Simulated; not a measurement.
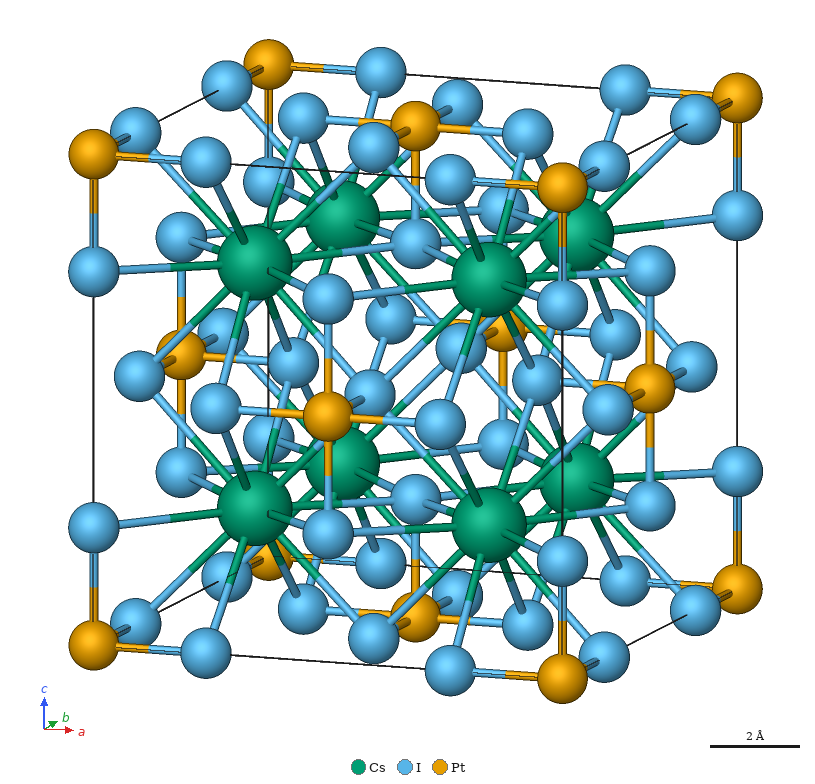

The crystal in a ball-and-stick representation, seen slightly off an axis. Lines trace the edges of the conventional unit cell. Cell: a = 11.32 Å, b = 11.32 Å, c = 11.32 Å, α = 90.00°, β = 90.00°, γ = 90.00°.

Shown is a generated cell, made by putting these elements into a known structure type (the compound may or may not exist in this form), as it stood before any relaxation. An electronic-structure calculation with the program was run on it.

Describe the arrangement of the atoms.

Answer. Formula: Cs₂PtI₆. It is face-centred cubic, space group Fm-3m (No. 225). Content of the cell: 8 Cs, 4 Pt, 24 I (Z = 4). Each Cs is bonded to twelve I in a cuboctahedral arrangement at about 4.0 Å. Each I atom has four Cs and one Pt in a distorted square pyramidal arrangement (about 4.0 Å to Cs, 2.7 Å to Pt) around it. About every Pt there are six I in an octahedral arrangement at about 2.7 Å. With all bonds counted the structure is a three-dimensional framework. Leaving out the bonds to Cs, what remains is separate PtI6 groups.

Level of theory and settings: DFT, PAW plane waves, r2SCAN, a basis cut at 500 eV, k-points about 0.24 Å⁻¹ apart, cold smearing of 0.039 eV, no spin polarisation.

Metal or not?

Answer. A semiconductor at this level, with a gap of 0.54 eV on the k-mesh.

Predict the Bader charges.

Answer. Cs +0.82 e; Pt +0.16 e; I -0.30 e.

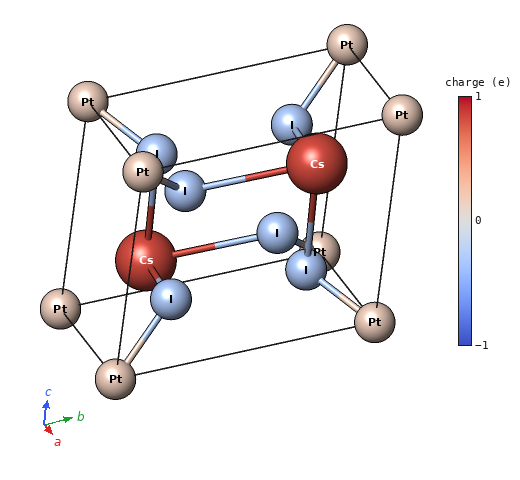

The atoms coloured by those charges. The run's cell of 9 atoms is drawn, so axes and origin can differ from the first picture.

Can this geometry be taken as optimised?

Answer. No. The largest force is 0.13 eV/Å, on I. The pressure is 0.6 GPa, so the cell would expand.

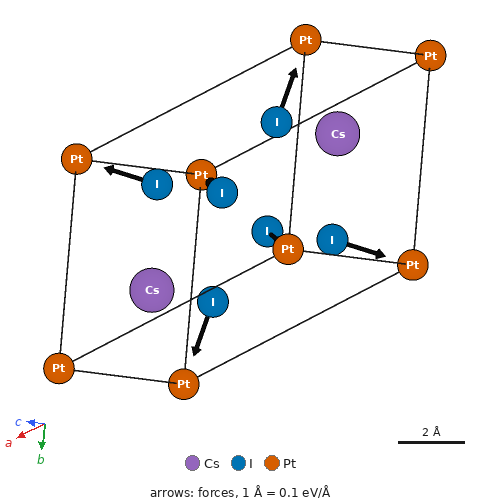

The forces as arrows. The run's cell of 9 atoms is drawn, so axes and origin can differ from the first picture.

Timing: the run behind this (9 atoms in its input) took 90 s (wall time) on one thread (processor not recorded). The program was a development build.
